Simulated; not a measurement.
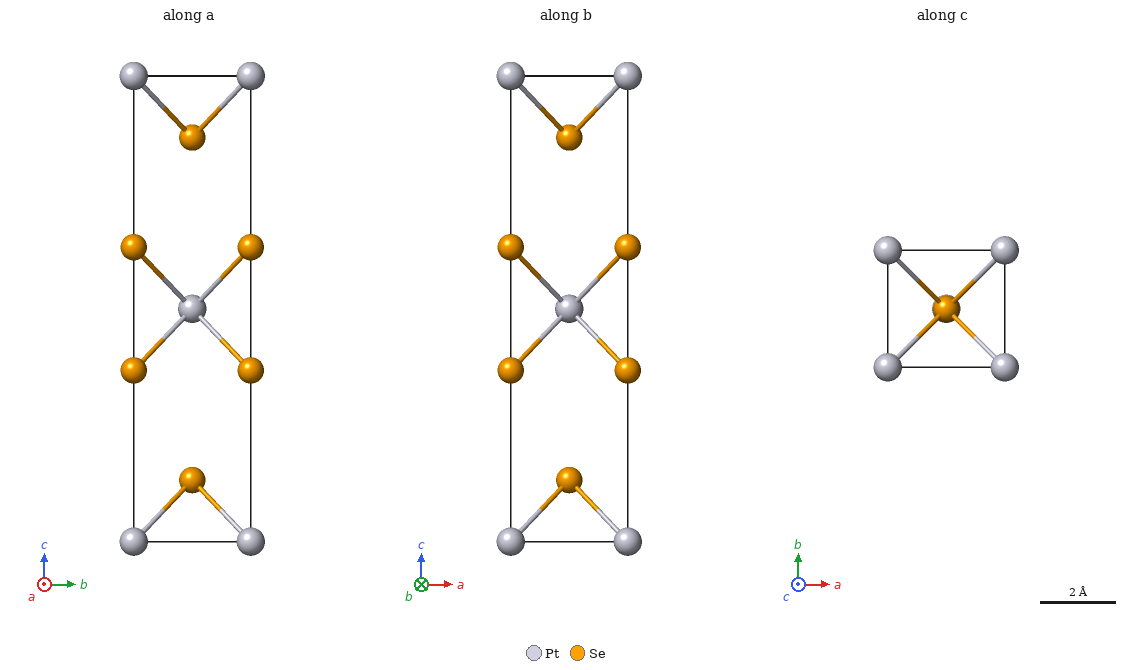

The image is a ball-and-stick drawing of a crystal, viewed along the a axis, along the b axis and along the c axis. The edges of the conventional unit cell are marked.

The composition is PtSe$_{2}$.

Question: What is Pt bonded to?

Answer: Each Pt has eight Se in a cubic arrangement at about 2.8 Å.

Question: Give the coordination environment of Se.

Answer: Each Se has four Pt at about 2.8 Å.

Question: Describe the connectivity.

Answer: The contacts within bonding distance build PtSe2 layers parallel to (001).

Its origin is a textbook structure type filled with these elements (whether it is the usual form wasn't checked). The picture shows the end point of a geometry optimisation with DFT PBE, scalar-relativistic, plane waves, PAW.

Time and hardware: the PBE cell relaxation behind this (3 atoms in its input) took 3.5 min on one thread (processor not recorded). The program was a development build.
